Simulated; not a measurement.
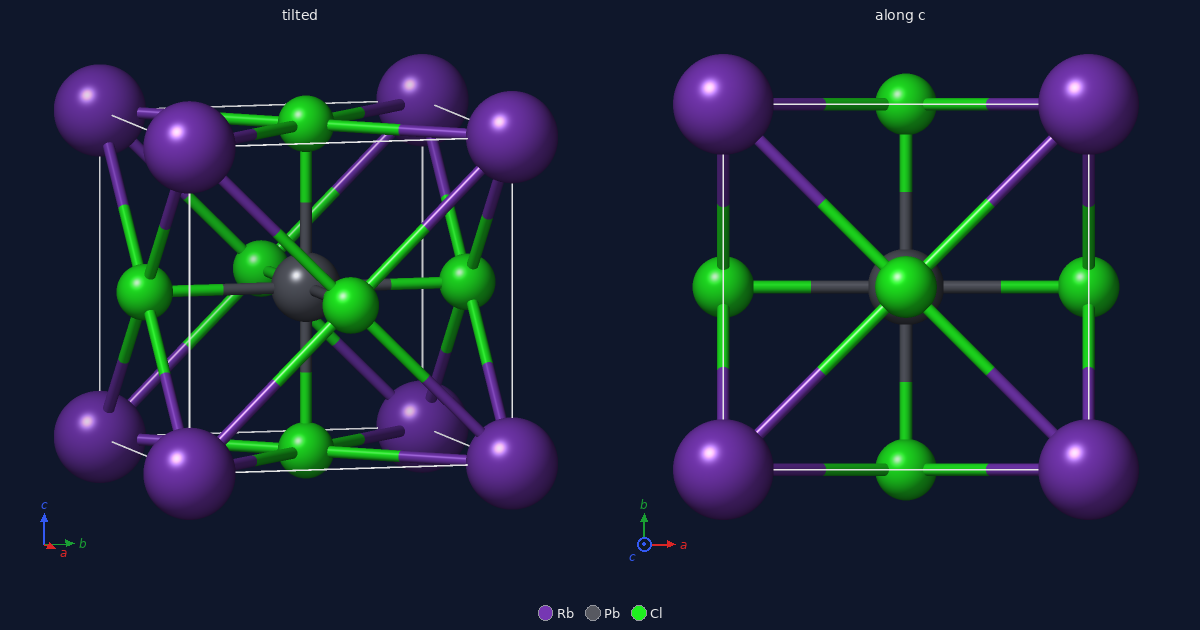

The image is a ball-and-stick drawing of a crystal, viewed slightly off an axis and along the c axis. Lines trace the edges of the conventional unit cell.

RbPbCl₃, space group P4/mmm (No. 123), a = 5.743 Å, b = 5.743 Å, c = 5.637 Å, α = 90.00°, β = 90.00°, γ = 90.00°. Its origin is a structure type filled with these elements by a generator (whether the compound takes this form wasn't checked). The cell was then strained or its atoms displaced on purpose. The program was used for an electronic-structure calculation on it.

This one geometry was computed with an electronic-structure code (DFT, plane waves, PAW) at three levels of theory: r2SCAN, PBE and HSE06. It was relaxed with r2SCAN and then strained.

**How does the band gap change with the level of theory?**

PBE: a gap of 2.13 eV, direct; r2SCAN: a gap of 2.52 eV, direct; HSE06: a gap of 2.85 eV, direct.

**Collect the results in a table.**

| level | cutoff (eV) | k-mesh of the run's cell | gap (eV) | pressure (GPa) |
| --- | --- | --- | --- | --- |
| r2SCAN | 500 | 4×4×4 | 2.52 | -0.6 |
| PBE | 420 | 4×4×4 | 2.13 | 0.1 |
| HSE06 | 420 | 4×4×4 | 2.85 | -0.3 |

Gaps are taken on the k-mesh, the band path or extra points of each run.

Wall times with 5 atoms in the input: PBE single point, 6.6 s; r2SCAN single point, 12 s; HSE06 single point, 4.1 min. They ran on 4 threads of AMD EPYC (Zen 3). Launch command: `dft run input.yaml --threads 4 --pin off --max-ram 4608MiB --backend cpu --events-out ev --progress --plain --runs-dir out`. Each time covers all that its run computed. The hosts were shared, and the program was a development build.
